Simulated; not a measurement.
# MoN2: geometry relaxation (part 2 of 2)

MoN2 (R3m, 3 atoms in the cell); DFT, PBE, dispersion d3bj, plane waves, PAW, no spin polarisation; cutoff 240 eV, 18×18×18 k-mesh, Gaussian smearing of 0.1 eV.  The settings are looser than a standard set-up, so the numbers are not reference values.

Geometry of the input (Å; fractional positions):
```
1.5232  0.8794  3.9443
-1.5232  0.8794  3.9443
0.0000  -1.7589  3.9443
Mo 1.0061  0.0061  0.0061
N  0.2398  0.2398  0.2398
N  0.4141  0.4141  0.4141
```

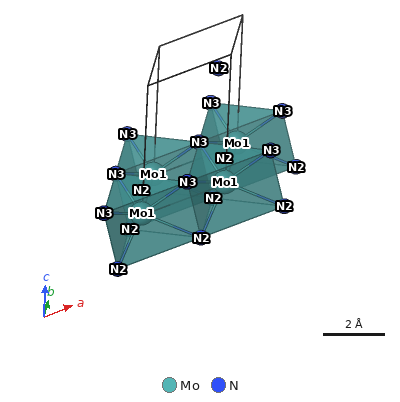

The geometry at step 3 of the log (polyhedral view of the reduced cell, seen at an oblique angle; polyhedra are completed across the faces of the cell; atoms are numbered from 1 in the order of the input).

The program's output, continued
```
relax step  24: F+E_penalty+E_count = -5720.38850934 eV  Δ(F+E_penalty+E_count) = -1.088e-2 eV  max|allowed force component| = 5.779e-4 eV/Å  Δτ_max = 0.0006 Å  P = +0.008 GPa  Ω = 30.946 Å³  energy of the carried Pulay correction = +1.065e-2 eV  (6 SCF iters, dr2 threshold 3.00e-7 eV, accepted)
SCF 25 converged in 6 iterations: F = -5720.378746 eV  dr2 = 9.69e-12
relax step  25: F+E_penalty+E_count = -5720.37874625 eV  Δ(F+E_penalty+E_count) = +9.763e-3 eV  max|allowed force component| = 1.465e-2 eV/Å  Δτ_max = 0.0000 Å  P = -0.041 GPa  Ω = 30.946 Å³  stress off target by 7.06e-1 GPa  SCF on the basis re-selected at this cell (its energy is not comparable with the rows above)  (6 SCF iters)
SCF 26 converged in 6 iterations: F = -5720.384178 eV  dr2 = 9.74e-11
relax step  26: F+E_penalty+E_count = -5720.38417815 eV  Δ(F+E_penalty+E_count) = -5.432e-3 eV  max|allowed force component| = 9.463e-4 eV/Å  Δτ_max = 0.0004 Å  P = -0.000 GPa  Ω = 30.933 Å³  energy of the carried Pulay correction = +5.304e-3 eV  (6 SCF iters, dr2 threshold 3.00e-7 eV, accepted)
SCF 27 converged in 6 iterations: F = -5720.380120 eV  dr2 = 3.77e-12
relax step  27: F+E_penalty+E_count = -5720.38012014 eV  Δ(F+E_penalty+E_count) = +4.058e-3 eV  max|allowed force component| = 8.634e-3 eV/Å  Δτ_max = 0.0000 Å  P = -0.039 GPa  Ω = 30.933 Å³  stress off target by 5.00e-1 GPa  SCF on the basis re-selected at this cell (its energy is not comparable with the rows above)  (6 SCF iters)
SCF 28 converged in 6 iterations: F = -5720.384771 eV  dr2 = 7.14e-11
relax step  28: F+E_penalty+E_count = -5720.38477083 eV  Δ(F+E_penalty+E_count) = -4.651e-3 eV  max|allowed force component| = 8.248e-5 eV/Å  Δτ_max = 0.0004 Å  P = -0.001 GPa  Ω = 30.922 Å³  energy of the carried Pulay correction = +4.588e-3 eV  (6 SCF iters, dr2 threshold 3.00e-7 eV, accepted)
SCF 29 converged in 6 iterations: F = -5720.379442 eV  dr2 = 4.61e-12
relax step  29: F+E_penalty+E_count = -5720.37944214 eV  Δ(F+E_penalty+E_count) = +5.329e-3 eV  max|allowed force component| = 5.683e-3 eV/Å  Δτ_max = 0.0000 Å  P = -0.020 GPa  Ω = 30.922 Å³  stress off target by 3.62e-1 GPa  SCF on the basis re-selected at this cell (its energy is not comparable with the rows above)  (6 SCF iters)
SCF 30 converged in 6 iterations: F = -5720.382606 eV  dr2 = 3.36e-11
relax step  30: F+E_penalty+E_count = -5720.38260570 eV  Δ(F+E_penalty+E_count) = -3.164e-3 eV  max|allowed force component| = 8.272e-5 eV/Å  Δτ_max = 0.0003 Å  P = +0.002 GPa  Ω = 30.914 Å³  energy of the carried Pulay correction = +3.129e-3 eV  (6 SCF iters, dr2 threshold 3.00e-7 eV, accepted)
SCF 31 converged in 6 iterations: F = -5720.378780 eV  dr2 = 1.45e-12
relax step  31: F+E_penalty+E_count = -5720.37878047 eV  Δ(F+E_penalty+E_count) = +3.825e-3 eV  max|allowed force component| = 6.010e-3 eV/Å  Δτ_max = 0.0000 Å  P = -0.015 GPa  Ω = 30.914 Å³  stress off target by 2.65e-1 GPa  SCF on the basis re-selected at this cell (its energy is not comparable with the rows above)  (6 SCF iters)
SCF 32 converged in 6 iterations: F = -5720.380417 eV  dr2 = 1.11e-11
relax step  32: F+E_penalty+E_count = -5720.38041699 eV  Δ(F+E_penalty+E_count) = -1.637e-3 eV  max|allowed force component| = 9.479e-4 eV/Å  Δτ_max = 0.0002 Å  P = -0.001 GPa  Ω = 30.910 Å³  energy of the carried Pulay correction = +1.618e-3 eV  (6 SCF iters, dr2 threshold 1.75e-7 eV, accepted)
SCF 33 converged in 6 iterations: F = -5720.379150 eV  dr2 = 1.28e-12
relax step  33: F+E_penalty+E_count = -5720.37915004 eV  Δ(F+E_penalty+E_count) = +1.267e-3 eV  max|allowed force component| = 3.828e-3 eV/Å  Δτ_max = 0.0000 Å  P = -0.018 GPa  Ω = 30.910 Å³  stress off target by 1.92e-1 GPa  SCF on the basis re-selected at this cell (its energy is not comparable with the rows above)  (6 SCF iters)
SCF 34 converged in 6 iterations: F = -5720.381327 eV  dr2 = 6.89e-12
relax step  34: F+E_penalty+E_count = -5720.38132713 eV  Δ(F+E_penalty+E_count) = -2.177e-3 eV  max|allowed force component| = 2.250e-3 eV/Å  Δτ_max = 0.0001 Å  P = +0.034 GPa  Ω = 30.905 Å³  energy of the carried Pulay correction = +2.169e-3 eV  (6 SCF iters, accepted)
SCF 35 converged in 6 iterations: F = -5720.378285 eV  dr2 = 1.67e-12
relax step  35: F+E_penalty+E_count = -5720.37828535 eV  Δ(F+E_penalty+E_count) = +3.042e-3 eV  max|allowed force component| = 5.203e-3 eV/Å  Δτ_max = 0.0000 Å  P = -0.017 GPa  Ω = 30.905 Å³  stress off target by 1.37e-1 GPa  SCF on the basis re-selected at this cell (its energy is not comparable with the rows above)  (6 SCF iters)
SCF 36 converged in 6 iterations: F = -5720.378344 eV  dr2 = 3.64e-12
relax step  36: F+E_penalty+E_count = -5720.37834404 eV  Δ(F+E_penalty+E_count) = -5.869e-5 eV  max|allowed force component| = 2.385e-3 eV/Å  Δτ_max = 0.0001 Å  P = -0.020 GPa  Ω = 30.905 Å³  energy of the carried Pulay correction = +5.431e-5 eV  (6 SCF iters, accepted)
SCF 37 converged in 6 iterations: F = -5720.378964 eV  dr2 = 2.30e-13
relax step  37: F+E_penalty+E_count = -5720.37896447 eV  Δ(F+E_penalty+E_count) = -6.204e-4 eV  max|allowed force component| = 3.673e-3 eV/Å  Δτ_max = 0.0000 Å  P = -0.027 GPa  Ω = 30.905 Å³  stress off target by 1.08e-1 GPa  SCF on the basis re-selected at this cell (its energy is not comparable with the rows above)  (6 SCF iters)
SCF 38 converged in 6 iterations: F = -5720.379231 eV  dr2 = 1.90e-12
relax step  38: F+E_penalty+E_count = -5720.37923149 eV  Δ(F+E_penalty+E_count) = -2.670e-4 eV  max|allowed force component| = 2.125e-3 eV/Å  Δτ_max = 0.0001 Å  P = -0.022 GPa  Ω = 30.904 Å³  energy of the carried Pulay correction = +2.648e-4 eV  (6 SCF iters, accepted)
SCF 39 converged in 6 iterations: F = -5720.379413 eV  dr2 = 5.17e-13
relax step  39: F+E_penalty+E_count = -5720.37941263 eV  Δ(F+E_penalty+E_count) = -1.811e-4 eV  max|allowed force component| = 2.572e-3 eV/Å  Δτ_max = 0.0000 Å  P = -0.027 GPa  Ω = 30.904 Å³  stress off target by 8.02e-2 GPa  SCF on the basis re-selected at this cell (its energy is not comparable with the rows above)  (6 SCF iters)
SCF 40 converged in 6 iterations: F = -5720.380261 eV  dr2 = 9.90e-13
relax step  40: F+E_penalty+E_count = -5720.38026115 eV  Δ(F+E_penalty+E_count) = -8.485e-4 eV  max|allowed force component| = 1.894e-3 eV/Å  Δτ_max = 0.0002 Å  P = +0.011 GPa  Ω = 30.902 Å³  energy of the carried Pulay correction = +8.476e-4 eV  (6 SCF iters, accepted)
iter 1 solved again at ethr=7.63e-8 eV; its pass at ethr=3.10e-3 eV (dr2=1.83e-5 eV) is discarded
SCF iter   1: F=—  HF=-5720.379048 eV  |F-HF|=—  |Δ(HF+E_count)|=         —  Δρ=1.99e-5  dr2=4.00e-8  ethr=7.63e-8  ⟨swp⟩=3.4  Hψ=67561  notcnv=0
SCF iter   2: F=—  HF=-5720.379041 eV  |F-HF|=—  |Δ(HF+E_count)|=   6.97e-6  Δρ=1.17e-5  dr2=1.29e-8  ethr=1.67e-10  ⟨swp⟩=3.1  Hψ=18350  notcnv=0
SCF iter   3: F=—  HF=-5720.379041 eV  |F-HF|=—  |Δ(HF+E_count)|=   3.69e-9  Δρ=5.78e-6  dr2=3.48e-9  ethr=5.37e-11  ⟨swp⟩=1.0  Hψ=9280  notcnv=0
SCF iter   4: F=—  HF=-5720.379041 eV  |F-HF|=—  |Δ(HF+E_count)|=   1.28e-9  Δρ=6.85e-7  dr2=1.43e-10  ethr=1.45e-11  ⟨swp⟩=2.0  Hψ=16250  notcnv=0
iter 5 did not close the SCF: its close was put off for the readings that it lacked (scf_convergence_deferred on its scf_iter line)
SCF iter   5: F=-5720.379041 eV  HF=-5720.379041 eV  |F-HF|=1.82e-12  |Δ(HF+E_count)|=  1.82e-12  Δρ=1.41e-7  dr2=6.32e-12  ethr=1.00e-12  ⟨swp⟩=2.0  Hψ=13235  notcnv=0
SCF iter   6: F=-5720.379041 eV  HF=-5720.379041 eV  |F-HF|=0.00e0  |Δ(HF+E_count)|=    0.00e0  Δρ=4.12e-8  dr2=4.71e-13  ethr=1.00e-12  ⟨swp⟩=4.0  Hψ=37943  notcnv=0
SCF 41 converged in 6 iterations: F = -5720.379041 eV  dr2 = 4.71e-13
relax step  41: F+E_penalty+E_count = -5720.37904072 eV  Δ(F+E_penalty+E_count) = +1.220e-3 eV  max|allowed force component| = 1.127e-3 eV/Å  Δτ_max = 0.0000 Å  P = +0.002 GPa  Ω = 30.902 Å³  stress off target by 4.14e-2 GPa  SCF on the basis re-selected at this cell (its energy is not comparable with the rows above)  (6 SCF iters)
basis re-selected at this cell: Δ(F+E_penalty+E_count) = +1.220e-3 eV, ΔP = -0.009 GPa vs the last step (what re-selecting the basis moved, of the pressure what is left beyond the Pulay correction that the steps carried, after the strain that the cell walked since its last selection, with what the two solves' SCF thresholds leave and, on support functions, any second-order correction that the steps lacked; it is no measure of the basis error at this ecutwfc). This SCF's stress stands 4.14e-2 GPa from its target on what of the cell is left free (relax.cell.stress_tol is 5.00e-2 GPa) and its largest allowed force component is 1.13e-3 eV/Å (relax.f_tol is 5.00e-3 eV/Å): within both
SCF converged after 6 iterations
Free energy (F): -5720.379041 eV
Harris-Foulkes:  -5720.379041 eV  (|F-HF|=0.00e0)
Internal energy: -5720.373697 eV  (E = F + TS)
E sigma→0 (E₀):  -5720.376369 eV
Entropy (-TS):   -0.005344 eV (-1.781 meV/atom)
Fermi energy:    14.981861 eV
--- Per-component energies (eV) ---
  E_band       = -97.158055
  E_kinetic    = 705.315750
  E_local      = -1372.702652  (includes V_loc(G=0)·N_el)
  E_nonlocal   = 223.898009
  E_hartree    = 453.225980
  E_xc         = -305.507037
  E_vxc        = -384.154463  (∫ρ·V_xc dr)
  E_paw        = -3450.161170  (= ΣΔE_a)
  E_vpaw       = -175.969189  (= ΣTr[D̂ρ^β])
  E_aug_tail   = 0.002530  (compensation charges beyond the density's cutoff)
  E_ewald      = -1973.513771
  E_disp       = -0.931337  (pairwise vdW)
  E_smearing   = -0.005344  (= −TS)
  E_closure    = -0.000000  (closes the sum)
  Σ components = -5720.379041   (vs F -5720.379041, Δ=0.00e0)
--- Forces (eV/Å), atoms counted from 1 ---
  atom   1  Mo     0.00000000     0.00000000    -0.00060727
  atom   2  N      0.00000000     0.00000000    -0.00051779
  atom   3  N      0.00000000    -0.00000000     0.00112823
  max |Σ_I F_I| component: 3.17e-6 eV/Å
--- Stress (GPa, compression-positive) ---
        0.023582       0.000000       0.000000
        0.000000       0.023582       0.000000
        0.000000       0.000000      -0.041393
  P = ⅓ Tr σ = 0.0019 GPa (0.019 kbar)
--- Band table (eV; the first three rows and the last of 580) ---
  k-point 0: bands = ["-47.5165", "-21.4182", "-21.3123", "-21.3123", "-2.9935", "2.3952", "6.7441", "8.6688", "8.6688", "11.3223", "11.3223", "16.8583", "17.2144", "17.5813", "17.5813", "19.7964"]
  k-point 1: bands = ["-47.5143", "-21.4133", "-21.3228", "-21.3160", "-2.9427", "2.3507", "6.7782", "8.6642", "8.7289", "11.2643", "11.3648", "16.6687", "17.1834", "17.6679", "17.7444", "19.6852"]
  k-point 2: bands = ["-47.5080", "-21.4011", "-21.3716", "-21.3201", "-2.7968", "2.2253", "6.8707", "8.6292", "8.9170", "11.1188", "11.4364", "16.3108", "17.0700", "17.9088", "18.0073", "19.6632"]
  k-point 579: bands = ["-47.5150", "-21.4478", "-21.2980", "-21.2980", "-1.9935", "0.2288", "8.4430", "8.4430", "10.8138", "12.0315", "12.0315", "13.3128", "16.8179", "17.1663", "17.1663", "19.5504"]
--- Relaxed structure (27 steps of the walk, 24 accepted, 14 SCFs on fresh bases) ---
  F+E_penalty+E_count = -5720.37904072 eV   max|allowed force component| = 1.127e-3 eV/Å   (the final SCF, on the basis selected at the relaxed cell)
  cell:  # Å, volume = 30.9019 Å³
    - [1.5320289988874414, 0.8845173537435476, 3.800671489718184]
    - [-1.5320289988874414, 0.8845173537435476, 3.800671489718184]
    - [-7.503650540585269e-19, -1.7690347109983833, 3.8006714889010134]
  atoms:
    - { symbol: Mo, position: [1.0069834767667563, 0.006983476766756369, 0.006983476766756314] }
    - { symbol: N, position: [0.237701276371042, 0.237701276371042, 0.237701276371042] }
    - { symbol: N, position: [0.4153152467622016, 0.4153152467622016, 0.4153152467622016] }
```

Trajectory as extended XYZ (Å, eV, eV/Å), 21 of the 41 frames kept, from step=1 to step=41
```
3
Lattice="1.5232 0.8794 3.9443 -1.5232 0.8794 3.9443 0.0000 -1.7589 3.9443" Properties=species:S:1:pos:R:3:forces:R:3 step=1 energy=-5720.35726 pressure_GPa=-2.04
Mo    1.5232    0.8794    4.0164    0.0000   0.0000   0.0101
N     0.0000    0.0000    2.8381    0.0000   0.0000  -0.0610
N     0.0000    0.0000    4.8996    0.0000   0.0000   0.0509
3
Lattice="1.5232 0.8794 3.9159 -1.5232 0.8794 3.9159 0.0000 -1.7588 3.9159" Properties=species:S:1:pos:R:3:forces:R:3 step=3 energy=-5720.45701 pressure_GPa=0.33
Mo    1.5232    0.8794    3.9882    0.0000   0.0000   0.0642
N     0.0000    0.0000    2.8102    0.0000   0.0000  -0.0748
N     0.0000    0.0000    4.8710    0.0000   0.0000   0.0106
3
Lattice="1.5236 0.8797 3.9127 -1.5236 0.8797 3.9127 0.0000 -1.7593 3.9127" Properties=species:S:1:pos:R:3:forces:R:3 step=5 energy=-5720.46032 pressure_GPa=0.09
Mo    1.5236    0.8797    3.9879    0.0000   0.0000   0.0024
N     0.0000    0.0000    2.8041    0.0000   0.0000  -0.0097
N     0.0000    0.0000    4.8679    0.0000   0.0000   0.0074
3
Lattice="1.5235 0.8796 3.9137 -1.5235 0.8796 3.9137 0.0000 -1.7592 3.9137" Properties=species:S:1:pos:R:3:forces:R:3 step=7 energy=-5720.45871 pressure_GPa=-0.00
Mo    1.5235    0.8796    3.9889    0.0000   0.0000   0.0001
N     0.0000    0.0000    2.8045    0.0000   0.0000   0.0001
N     0.0000    0.0000    4.8695    0.0000   0.0000  -0.0001
3
Lattice="1.5255 0.8807 3.8827 -1.5255 0.8807 3.8827 0.0000 -1.7615 3.8827" Properties=species:S:1:pos:R:3:forces:R:3 step=9 energy=-5720.43793 pressure_GPa=-0.53
Mo    1.5255    0.8807    3.9598    0.0000   0.0000  -0.0044
N     0.0000    0.0000    2.7774    0.0000   0.0000  -0.0022
N     0.0000    0.0000    4.8333    0.0000   0.0000   0.0066
3
Lattice="1.5247 0.8803 3.8808 -1.5247 0.8803 3.8808 0.0000 -1.7605 3.8808" Properties=species:S:1:pos:R:3:forces:R:3 step=11 energy=-5720.45868 pressure_GPa=-0.02
Mo    1.5247    0.8803    3.9577    0.0000   0.0000  -0.0052
N     0.0000    0.0000    2.7750    0.0000   0.0000  -0.0057
N     0.0000    0.0000    4.8320    0.0000   0.0000   0.0109
3
Lattice="1.5246 0.8802 3.8798 -1.5246 0.8802 3.8798 0.0000 -1.7605 3.8798" Properties=species:S:1:pos:R:3:forces:R:3 step=13 energy=-5720.36964 pressure_GPa=-0.89
Mo    1.5246    0.8802    3.9567    0.0000   0.0000  -0.0407
N     0.0000    0.0000    2.7738    0.0000   0.0000   0.0440
N     0.0000    0.0000    4.8314    0.0000   0.0000  -0.0033
3
Lattice="1.5259 0.8810 3.8550 -1.5259 0.8810 3.8550 0.0000 -1.7620 3.8550" Properties=species:S:1:pos:R:3:forces:R:3 step=15 energy=-5720.43252 pressure_GPa=-0.03
Mo    1.5259    0.8810    3.9324    0.0000   0.0000  -0.0001
N     0.0000    0.0000    2.7524    0.0000   0.0000   0.0000
N     0.0000    0.0000    4.8030    0.0000   0.0000   0.0001
3
Lattice="1.5274 0.8819 3.8364 -1.5274 0.8819 3.8364 0.0000 -1.7637 3.8364" Properties=species:S:1:pos:R:3:forces:R:3 step=17 energy=-5720.41403 pressure_GPa=-0.02
Mo    1.5274    0.8819    3.9145    0.0000   0.0000   0.0012
N     0.0000    0.0000    2.7370    0.0000   0.0000  -0.0011
N     0.0000    0.0000    4.7808    0.0000   0.0000  -0.0001
3
Lattice="1.5272 0.8818 3.8373 -1.5272 0.8818 3.8373 0.0000 -1.7635 3.8373" Properties=species:S:1:pos:R:3:forces:R:3 step=19 energy=-5720.41410 pressure_GPa=-0.00
Mo    1.5272    0.8818    3.9154    0.0000   0.0000   0.0001
N     0.0000    0.0000    2.7377    0.0000   0.0000  -0.0003
N     0.0000    0.0000    4.7820    0.0000   0.0000   0.0002
3
Lattice="1.5286 0.8825 3.8270 -1.5286 0.8825 3.8270 0.0000 -1.7651 3.8270" Properties=species:S:1:pos:R:3:forces:R:3 step=21 energy=-5720.39109 pressure_GPa=-0.00
Mo    1.5286    0.8825    3.9048    0.0000   0.0000   0.0101
N     0.0000    0.0000    2.7305    0.0000   0.0000  -0.0077
N     0.0000    0.0000    4.7690    0.0000   0.0000  -0.0024
3
Lattice="1.5285 0.8825 3.8267 -1.5285 0.8825 3.8267 0.0000 -1.7650 3.8267" Properties=species:S:1:pos:R:3:forces:R:3 step=23 energy=-5720.37763 pressure_GPa=-0.08
Mo    1.5285    0.8825    3.9050    0.0000   0.0000  -0.0102
N     0.0000    0.0000    2.7298    0.0000   0.0000   0.0160
N     0.0000    0.0000    4.7688    0.0000   0.0000  -0.0058
3
Lattice="1.5295 0.8830 3.8189 -1.5295 0.8830 3.8189 0.0000 -1.7661 3.8189" Properties=species:S:1:pos:R:3:forces:R:3 step=25 energy=-5720.37875 pressure_GPa=-0.04
Mo    1.5295    0.8830    3.8976    0.0000   0.0000  -0.0085
N     0.0000    0.0000    2.7237    0.0000   0.0000   0.0147
N     0.0000    0.0000    4.7590    0.0000   0.0000  -0.0061
3
Lattice="1.5303 0.8835 3.8133 -1.5303 0.8835 3.8133 0.0000 -1.7670 3.8133" Properties=species:S:1:pos:R:3:forces:R:3 step=27 energy=-5720.38012 pressure_GPa=-0.04
Mo    1.5303    0.8835    3.8923    0.0000   0.0000  -0.0042
N     0.0000    0.0000    2.7196    0.0000   0.0000   0.0086
N     0.0000    0.0000    4.7518    0.0000   0.0000  -0.0045
3
Lattice="1.5308 0.8838 3.8092 -1.5308 0.8838 3.8092 0.0000 -1.7676 3.8092" Properties=species:S:1:pos:R:3:forces:R:3 step=29 energy=-5720.37944 pressure_GPa=-0.02
Mo    1.5308    0.8838    3.8885    0.0000   0.0000  -0.0023
N     0.0000    0.0000    2.7164    0.0000   0.0000   0.0057
N     0.0000    0.0000    4.7466    0.0000   0.0000  -0.0034
3
Lattice="1.5312 0.8840 3.8063 -1.5312 0.8840 3.8063 0.0000 -1.7681 3.8063" Properties=species:S:1:pos:R:3:forces:R:3 step=31 energy=-5720.37878 pressure_GPa=-0.02
Mo    1.5312    0.8840    3.8857    0.0000   0.0000  -0.0026
N     0.0000    0.0000    2.7141    0.0000   0.0000   0.0060
N     0.0000    0.0000    4.7428    0.0000   0.0000  -0.0034
3
Lattice="1.5315 0.8842 3.8042 -1.5315 0.8842 3.8042 0.0000 -1.7685 3.8042" Properties=species:S:1:pos:R:3:forces:R:3 step=33 energy=-5720.37915 pressure_GPa=-0.02
Mo    1.5315    0.8842    3.8838    0.0000   0.0000  -0.0024
N     0.0000    0.0000    2.7126    0.0000   0.0000   0.0038
N     0.0000    0.0000    4.7401    0.0000   0.0000  -0.0015
3
Lattice="1.5317 0.8843 3.8026 -1.5317 0.8843 3.8026 0.0000 -1.7687 3.8026" Properties=species:S:1:pos:R:3:forces:R:3 step=35 energy=-5720.37828 pressure_GPa=-0.02
Mo    1.5317    0.8843    3.8822    0.0000   0.0000  -0.0023
N     0.0000    0.0000    2.7114    0.0000   0.0000   0.0052
N     0.0000    0.0000    4.7382    0.0000   0.0000  -0.0029
3
Lattice="1.5319 0.8844 3.8018 -1.5319 0.8844 3.8018 0.0000 -1.7689 3.8018" Properties=species:S:1:pos:R:3:forces:R:3 step=37 energy=-5720.37896 pressure_GPa=-0.03
Mo    1.5319    0.8844    3.8814    0.0000   0.0000  -0.0005
N     0.0000    0.0000    2.7108    0.0000   0.0000   0.0037
N     0.0000    0.0000    4.7370    0.0000   0.0000  -0.0032
3
Lattice="1.5320 0.8845 3.8011 -1.5320 0.8845 3.8011 0.0000 -1.7690 3.8011" Properties=species:S:1:pos:R:3:forces:R:3 step=39 energy=-5720.37941 pressure_GPa=-0.03
Mo    1.5320    0.8845    3.8807    0.0000   0.0000  -0.0011
N     0.0000    0.0000    2.7104    0.0000   0.0000   0.0026
N     0.0000    0.0000    4.7361    0.0000   0.0000  -0.0014
3
Lattice="1.5320 0.8845 3.8007 -1.5320 0.8845 3.8007 0.0000 -1.7690 3.8007" Properties=species:S:1:pos:R:3:forces:R:3 step=41 energy=-5720.37904 pressure_GPa=0.00
Mo    1.5320    0.8845    3.8803    0.0000   0.0000  -0.0006
N     0.0000    0.0000    2.7103    0.0000   0.0000  -0.0005
N     0.0000    0.0000    4.7354    0.0000   0.0000   0.0011
```

Summary

```json
{"quantity": "outcome", "value": "converged"}
{"quantity": "space group (tolerance 0.01 Å)", "value": "R3m (160)"}
{"quantity": "electrons treated", "value": "24"}
{"quantity": "free energy", "value": "−5720.3790 eV"}
{"quantity": "Fermi energy", "value": "14.982 eV"}
{"quantity": "gap on the k-point mesh", "value": "none (metallic)"}
{"quantity": "pressure", "value": "0.00 GPa"}
{"quantity": "final volume", "value": "30.90 Å³"}
{"quantity": "largest force (length of the vector) at the end", "value": "0.001 eV/Å"}
{"quantity": "final cell", "value": "a = 4.192 Å, b = 4.192 Å, c = 4.192 Å, α = 42.87°, β = 42.87°, γ = 42.87°"}
{"quantity": "hardware", "value": "1 thread of Intel Xeon (Granite Rapids), 192 GiB of memory available, shared host"}
{"quantity": "wall time", "value": "5.8 min"}
{"quantity": "peak memory", "value": "0.52 GiB"}
```

Remarks

These settings are looser than, or depart from, a standard set-up, so the numbers are not reference values for this system. The program warns: the cutoff is below the recommended one.
